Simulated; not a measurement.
System: As (space group Im-3m).

Calculation: plane-wave DFT, scalar-relativistic PAW made under PBE with cores redone for the functional, no dispersion; the given relaxed cell is scaled uniformly, energy at zero smearing counts from the unscaled cell, pressure at the given Fermi-Dirac smearing is positive in compression. All runs: no spin polarisation.

```tsv
setting	value
wave cutoff	420 eV
smearing width	0.1 eV
```

Settings that differ: BLYP: k mesh 14×14×14; revPBE: k mesh 15×15×15; LDA: k mesh 15×15×15; V(given) differs: BLYP 21.08 Å³/atom, revPBE 19.31 Å³/atom, LDA 17.84 Å³/atom.

What does the calculation give for the energy change per atom against V/V(given), with one curve for each functional? The cases: BLYP; revPBE; LDA.

The fitted equilibrium volumes, smallest first, are LDA 17.80, revPBE 19.27, BLYP 20.94 Å³/atom. The fitted bulk moduli, smallest first, are BLYP 62.5, revPBE 75.7, LDA 97.0 GPa.

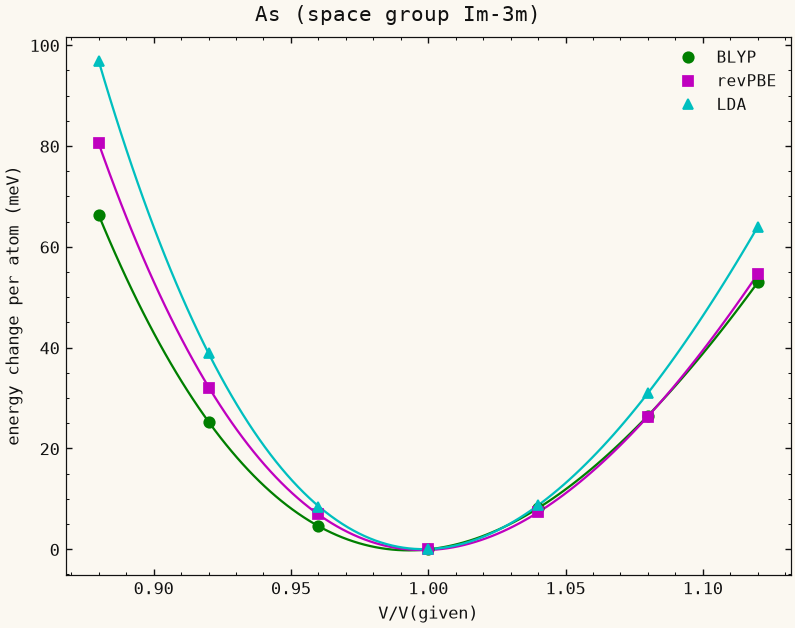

Timing: 21 timed runs behind this took 0.49 to 1.4 s of wall time each (median 0.81 s), on 2 threads of Arm Neoverse V1 (where recorded). Some hosts were shared, and the program was a development build.
